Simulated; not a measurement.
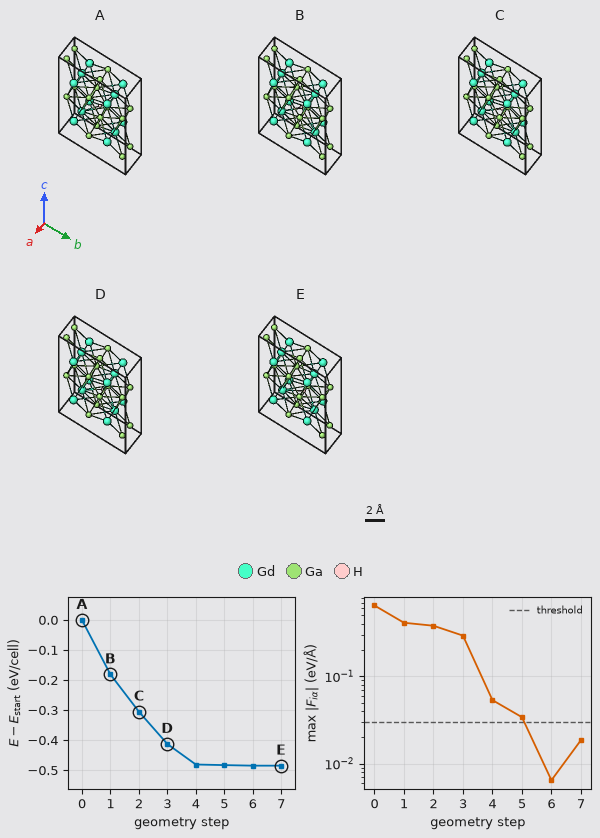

Frames of a relaxation of a defect cell of composition Gd8Ga16H, marked on the history of the run. A ball-and-stick model of the cell of the calculation (origin shifted), seen slightly off an axis.

Atoms near the defect were shaken at random by about 0.05 Å in each direction, so part of the fall in energy undoes that.

All numbers below come from an electronic-structure code, DFT PBE, scalar-relativistic, plane waves, PAW. Set-up: plane-wave cutoff 420 eV; k-point mesh 3 × 3 × 3; occupations gaussian; smearing width 0.05 eV; collinear spin; atoms relaxed in a fixed cell; force threshold 0.03 eV/Å; at most 40 steps.

> What happens along the run?

The H atom moves most: 0.79 Å along [0 1 −1]. By element the largest moves are H 0.79 Å, Ga 0.22 Å, Gd 0.15 Å. The lattice vectors keep their values. Some distances before and after: Gd–H 3.270 → 2.338 Å, Gd–H 2.128 → 2.338 Å, Gd–H 2.147 → 2.337 Å, Ga–Gd 3.257 → 3.120 Å. New near contacts form, among them: Gd–H (3.27 → 2.34 Å). Bond angles that change, for instance: Gd–H–Gd 159.3° → 119.8°. Over 7 geometry steps the energy falls by 0.484 eV per cell of the calculation. Largest force component: 0.65 eV/Å at the start, 0.019 eV/Å at the end. The run took 20 min on 8 threads of Arm Neoverse V1 (shared host), peak memory 6.2 GiB. From step 0 to 1: the H atom moves most (0.19 Å), energy −0.181 eV per cell of the calculation. From step 1 to 2: the H atom moves most (0.20 Å), energy −0.124 eV per cell of the calculation. From step 2 to 3: the H atom moves most (0.20 Å), energy −0.108 eV per cell of the calculation. From step 3 to 7: the H atom moves most (0.21 Å), energy −72.1 meV per cell of the calculation.

```csv
step,"E − E(0), meV/atom","largest force component, eV/Å"
0,0.00,0.6494
1,-7.24,0.4117
2,-12.19,0.3805
3,-16.49,0.2932
4,-19.22,0.0534
5,-19.30,0.0341
6,-19.38,0.0064
7,-19.38,0.0186
```

Limits of the set-up: the periodic images lie only 8.4 Å apart, so the values are limited by the cell's size.
